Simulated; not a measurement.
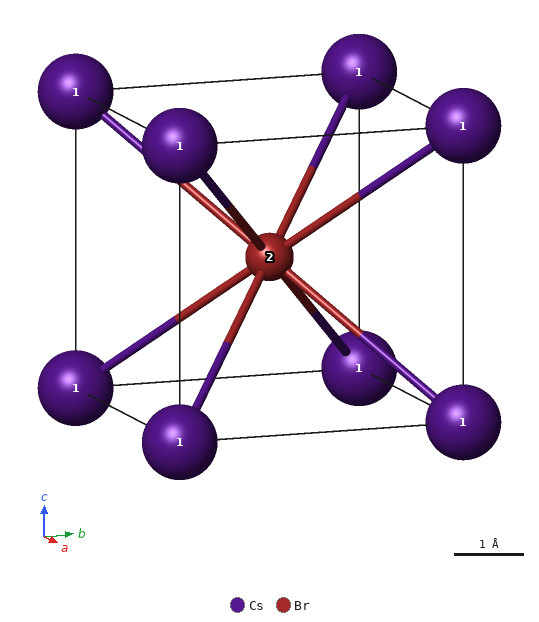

**Figure 1.** The structure as given in the input (ball-and-stick view of the cell of the calculation, seen slightly off an axis; atoms are numbered from 1 in the order of the input). An atom can appear more than once, as a periodic image.

## Run report: CsBr, single-point calculation

The run: single-point calculation of CsBr (Pm-3m, 2 atoms in the cell). Method and program: DFT PBE, scalar-relativistic, plane waves, PAW, no spin polarisation.

It belongs to a series of runs on one base structure; here: volume 42.268 Å³/atom. Figures and captions count atoms from 1; the log counts them from 0 in places.

### Log
```
Engine: dft, aarch64-unknown-linux-gnu
Pseudopotentials: kind: paw
Pseudopotential: Cs, paw, valence charge 9, recommended cutoff 420 eV (normal), Cs.paw
Pseudopotential: Br, paw, valence charge 7, recommended cutoff 420 eV (normal), Br.paw
Functional definition: PBE
  parameter kappa = 0.804
  parameter beta = 0.06672455060314922
  exchange = pbe_x(kappa = kappa, mu = beta*pi^2/3)
  correlation = pbe_c(beta = beta)
Crystal: 2 atoms, lattice volume = 84.536 Å³
Basis set: ecut = 420 eV, 1647 PW (Γ), exchange–correlation on 60×60×60 points (8 copies of the dense FFT grid, shifted against one another)
Bands: 12, of which v1, the nominal top of the filled ones, is band 8 counted from 1 (7 counted from 0)
Symmetry: 48 space group operations
Space group: Pm-3m (ITA 221), of the structure as read, at distance tolerance 4.4e-5 Å
k-points: 35 of 512
Non-local potential: Cs, projectors of the file, l = 0: 3, l = 1: 2, l = 2: 2, l = 3: 2
Non-local potential: Br, projectors of the file, l = 0: 2, l = 1: 2, l = 2: 2
PAW form: soft (Blöchl's): semilocal exchange-correlation on the pseudo side does not see the compensation charge
PAW one-centre angular grid: Cs, 194 points (default); XC on 64 Gauss nodes
PAW one-centre angular grid: Br, 110 points (default); XC on 64 Gauss nodes
Initial density: superposition of atomic densities (neutral atoms: chi_scale 0, normalization atom), corrected by the library's trained network
Initial wavefunctions: pseudopotential atomic-orbital guess
Functional: x = pbe(κ = 0.804, μ = 0.2195149727645171), c = pbe(β = 0.06672455060314922)
SCF iter   1: F=—  HF=-8457.482223 eV  |F-HF|=—  |Δ(HF+E_count)|=         —  Δρ=3.15e-4  dr2=8.69e-5  ethr=1.77e-3  ⟨swp⟩=8.1  Hψ=3018  notcnv=0
preconditioner: auto → Resta (q_TF=auto, 2.067 Å⁻¹)  ε∞=2.7  [insulator: Δε(μ)=4.262 eV  Ē_g=11.594 eV  σ=0.050 eV  W_gap=1.00  n_scr=18 (ndim 8)  ℏωp=15.1 eV  f_vac=0.000  D(μ)=0.00/eV (n_scr^D=0)  ε∞_Penn≈2.7]
SCF iter   2: F=—  HF=-8457.482666 eV  |F-HF|=—  |Δ(HF+E_count)|=   4.42e-4  Δρ=2.08e-4  dr2=5.06e-5  ethr=5.43e-7  ⟨swp⟩=3.2  Hψ=1164  notcnv=0
SCF iter   3: F=—  HF=-8457.482816 eV  |F-HF|=—  |Δ(HF+E_count)|=   1.50e-4  Δρ=1.34e-4  dr2=2.14e-5  ethr=3.16e-7  ⟨swp⟩=2.0  Hψ=665  notcnv=0
SCF iter   4: F=—  HF=-8457.482810 eV  |F-HF|=—  |Δ(HF+E_count)|=   6.58e-6  Δρ=5.09e-5  dr2=2.66e-6  ethr=1.34e-7  ⟨swp⟩=2.1  Hψ=539  notcnv=0
SCF iter   5: F=—  HF=-8457.482810 eV  |F-HF|=—  |Δ(HF+E_count)|=   2.24e-8  Δρ=1.17e-5  dr2=2.06e-7  ethr=1.66e-8  ⟨swp⟩=2.0  Hψ=665  notcnv=0
SCF iter   6: F=-8457.482810 eV  HF=-8457.482810 eV  |F-HF|=1.35e-8  |Δ(HF+E_count)|=   3.94e-8  Δρ=3.41e-6  dr2=1.80e-8  ethr=6.25e-10  ⟨swp⟩=5.5  Hψ=1971  notcnv=0
SCF 1 converged in 6 iterations: F = -8457.482810 eV  dr2 = 1.80e-8
  greatest PAW one-centre occupation: 0.925 electrons in one spin orbital (limit 2), on the Cs atom at site 0 (counted from 0), in its partial waves of l = 0
SCF converged after 6 iterations
Free energy (F): -8457.482810 eV
Harris-Foulkes:  -8457.482810 eV  (|F-HF|=1.35e-8)
Internal energy: -8457.482810 eV  (E = F + TS)
E sigma→0 (E₀):  -8457.482810 eV
Fermi energy:    4.664553 eV
--- Per-component energies (eV) ---
  E_band       = -66.451228
  E_kinetic    = 276.190845
  E_local      = -440.672204  (includes V_loc(G=0)·N_el)
  E_nonlocal   = 100.227041
  E_hartree    = 130.603598
  E_xc         = -439.695106
  E_vxc        = -231.140820  (∫ρ·V_xc dr)
  E_paw        = -7313.280490  (= ΣΔE_a)
  E_vpaw       = -32.264551  (= ΣTr[D̂ρ^β])
  E_aug_tail   = -0.000002  (compensation charges beyond the density's cutoff)
  E_ewald      = -770.856491
  E_smearing   = -0.000000  (= −TS)
  E_closure    = -0.000000  (closes the sum)
  Σ components = -8457.482810   (vs F -8457.482810, Δ=0.00e0)
--- Forces (eV/Å), atoms counted from 1 ---
  atom   1  Cs    -0.00000000     0.00000000    -0.00000000
  atom   2  Br     0.00000000    -0.00000000     0.00000000
  max |Σ_I F_I| component: 2.53e-30 eV/Å
--- Stress (GPa, compression-positive) ---
        0.008444       0.000000       0.000000
        0.000000       0.008444      -0.000000
        0.000000      -0.000000       0.008444
  P = ⅓ Tr σ = 0.0084 GPa (0.084 kbar)
--- Band table (eV; the first three rows and the last of 35) ---
  k-point 0: bands = ["-17.3402", "-9.7528", "-3.9645", "-3.9645", "-3.9645", "2.5157", "2.5157", "2.5157", "6.7922", "7.5129", "7.5129", "11.4373"]
  k-point 1: bands = ["-17.3345", "-9.7531", "-4.0181", "-3.9529", "-3.9529", "2.2966", "2.4940", "2.4940", "7.1476", "7.6058", "7.8245", "11.3356"]
  k-point 2: bands = ["-17.3207", "-9.7541", "-4.1408", "-3.9245", "-3.9245", "1.8534", "2.4402", "2.4402", "7.8688", "8.0035", "8.6261", "11.1801"]
  k-point 34: bands = ["-17.2338", "-9.6032", "-4.3031", "-4.3031", "-4.3031", "1.5122", "1.5122", "1.5122", "10.5355", "10.5355", "10.5355", "11.3459"]
```

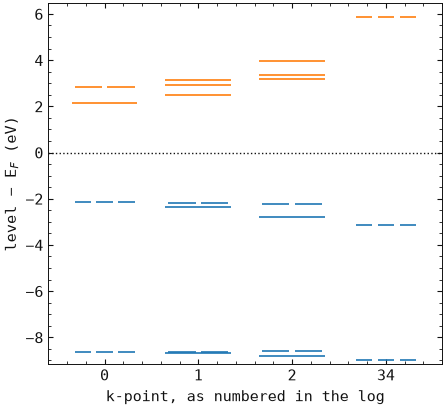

**Figure 2.** Kohn–Sham levels near the Fermi level (dotted) at the few k-points that the log prints; levels within 0.02 eV of each other stand side by side. Among these points the highest filled and lowest empty levels are 4.28 eV apart; the gap on the full mesh, 4.26 eV, has an edge at a point that isn't printed.

The run was set up as follows.

### Input
```yaml
crystal:
  lattice:
    - [4.3888110159, 0.0, 0.0]
    - [0.0, 4.3888110159, 0.0]
    - [0.0, 0.0, 4.3888110159]
  atoms:
    - { symbol: Cs, position: [0.0, 0.0, 0.0] }
    - { symbol: Br, position: [0.5, 0.5, 0.5] }
basis:
  ecutwfc: 420
  ecutrho_ratio: 4
kpoints:
  mp_grid: { grid: [8, 8, 8] }
hamiltonian:
  xc: pbe
scf:
  occupations: { method: gaussian, width: 0.05 }
output:
  forces: true
  stress: true
  eigenvalues: true
```

Launched with:
```bash
dft run input.yaml --threads 2 --pin off --max-ram 2662MiB --backend cpu --events-out ev --progress --plain --runs-dir out
```

### Key numbers

| quantity | value |
| --- | --- |
| outcome | converged |
| space group (tolerance 0.01 Å) | Pm-3m (221) |
| electrons treated | 16 |
| free energy | −8457.4828 eV |
| Fermi energy | 4.665 eV |
| gap on the k-point mesh | 4.26 eV |
| pressure | 0.01 GPa |
| largest force (length of the vector) | under 0.001 eV/Å |
| hardware | 2 threads of Arm Neoverse V2, 24 GiB of memory available, shared host |
| wall time | 0.99 s (CPU time 1.8 s) |
| peak memory | 0.34 GiB |
